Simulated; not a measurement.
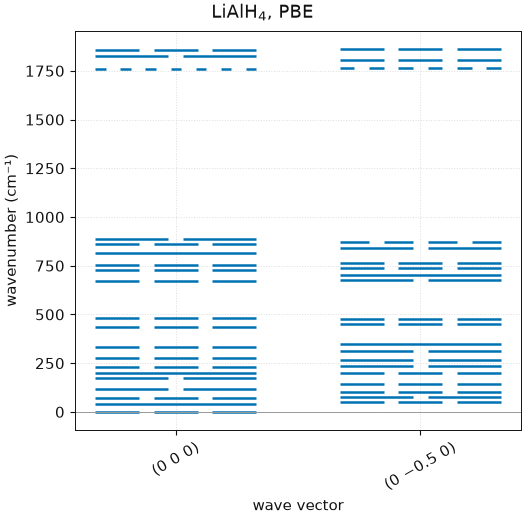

Method: harmonic phonon frequencies at the irreducible points of a q mesh with atoms at rest in the given cell, q in fractions of the reciprocal cell vectors, no long-range term at q = 0, imaginary frequencies are negative, the first points where there are many; plane waves with PAW datasets. Level: PBE, no spin polarisation.

- wave cutoff: 420 eV
- k mesh: 6×6×2
- occupations: fixed
- pressure: 0 GPa
- phonon method: linear response
- q mesh: 2×2×1

Starting cell:
```
CELL_PARAMETERS angstrom
5.07504 0.00000 0.00000
-2.53752 4.39511 0.00000
0.00000 0.00000 11.29960
ATOMIC_POSITIONS crystal
Li 0.66668 0.87395 0.00003
Li 0.12605 0.79273 0.66669
Li 0.20727 0.33332 0.33336
Al 0.12412 0.79080 0.16669
Al 0.20920 0.33333 0.83335
Al 0.66667 0.87588 0.50002
H 0.36060 0.92619 0.05622
H 0.38673 0.92430 0.54130
H 0.79576 0.74240 0.12542
H 0.76771 0.74044 0.61049
H 0.53757 0.61327 0.87463
H 0.56560 0.63940 0.38955
H 0.97273 0.23229 0.94382
H 0.94665 0.20424 0.45876
H 0.07570 0.46243 0.20796
H 0.25956 0.02727 0.27715
H 0.25760 0.05335 0.79209
H 0.07381 0.43440 0.72288
```

Figure. Phonon frequencies at several wave vectors (in fractions of the reciprocal vectors of the given cell) for LiAlH₄, space group P3_221 (No. 154) (cell built by us, not taken from a database). Imaginary frequencies are drawn as negative.

No frequency is imaginary, so the structure is stable to these displacements at the wave vectors computed. The highest mode among the wave vectors computed lies at 1865.6 cm⁻¹, at (0 −0.5 0) (at the zone centre itself the field of polar modes is left out).

Input file:
```
crystal:
  lattice:
    - [5.0750385664, 0.0, 0.0]
    - [-2.5375192832, 4.3951123237, 0.0]
    - [0.0, 0.0, 11.2996002225]
  atoms:
    - { symbol: Li, position: [0.666680073, 0.8739481308, 2.60378e-05] }
    - { symbol: Li, position: [0.1260518692, 0.7927319423, 0.6666927045] }
    - { symbol: Li, position: [0.2072680577, 0.333319927, 0.3333593711] }
    - { symbol: Al, position: [0.1241245968, 0.7907982306, 0.1666856303] }
    - { symbol: Al, position: [0.2092017694, 0.3333263662, 0.833352297] }
    - { symbol: Al, position: [0.6666736338, 0.8758754032, 0.5000189636] }
    - { symbol: H, position: [0.3605969308, 0.9261922208, 0.0562172247] }
    - { symbol: H, position: [0.3867317232, 0.924302206, 0.5412960146] }
    - { symbol: H, position: [0.7957555158, 0.7424026237, 0.1254247655] }
    - { symbol: H, position: [0.7677103894, 0.7404411576, 0.6104864066] }
    - { symbol: H, position: [0.5375704828, 0.6132682768, 0.874629348] }
    - { symbol: H, position: [0.5655952901, 0.6394030692, 0.3895505581] }
    - { symbol: H, position: [0.9727307682, 0.2322896106, 0.9438197399] }
    - { symbol: H, position: [0.9466471079, 0.2042444842, 0.4587580988] }
    - { symbol: H, position: [0.075697794, 0.4624295172, 0.2079626813] }
    - { symbol: H, position: [0.2595588424, 0.0272692318, 0.2771530733] }
    - { symbol: H, position: [0.2575973763, 0.0533528921, 0.7920914321] }
    - { symbol: H, position: [0.0738077792, 0.4344047099, 0.7228838914] }
basis:
  ecutwfc: 420
kpoints:
  mp_grid: { grid: [6, 6, 2] }
hamiltonian:
  xc: pbe
scf:
  occupations: { method: fixed }
output:
  eigenvalues: true
phonons:
  method: dfpt
  dielectric: true
  rigid_motions: translations
  qmesh: [2, 2, 1]
  temperatures: { t_max: 1000, t_step: 100 }
  qpath:
    path:
      - [[0.0, 0.0, 0.0], [0.5, 0.0, 0.0], [0.33333333, 0.33333333, 0.0], [0.0, 0.0, 0.0], [0.0, 0.0, 0.5], [0.5, 0.0, 0.5], [0.33333333, 0.33333333, 0.5], [0.0, 0.0, 0.5]]
      - [[0.5, 0.0, 0.5], [0.5, 0.0, 0.0]]
      - [[0.33333333, 0.33333333, 0.5], [0.33333333, 0.33333333, 0.0]]
    npoints: 8
```

Run as:
```bash
dft run input.yaml --threads 1 --pin off --max-ram 2560MiB --backend cpu --events-out ev --progress --plain --runs-dir out
```

Timing: the PBE phonon run behind this took 28 min of wall time on one thread of Arm Neoverse V1, with a peak memory of 1.4 GiB. The host was shared, and the program was a development build.
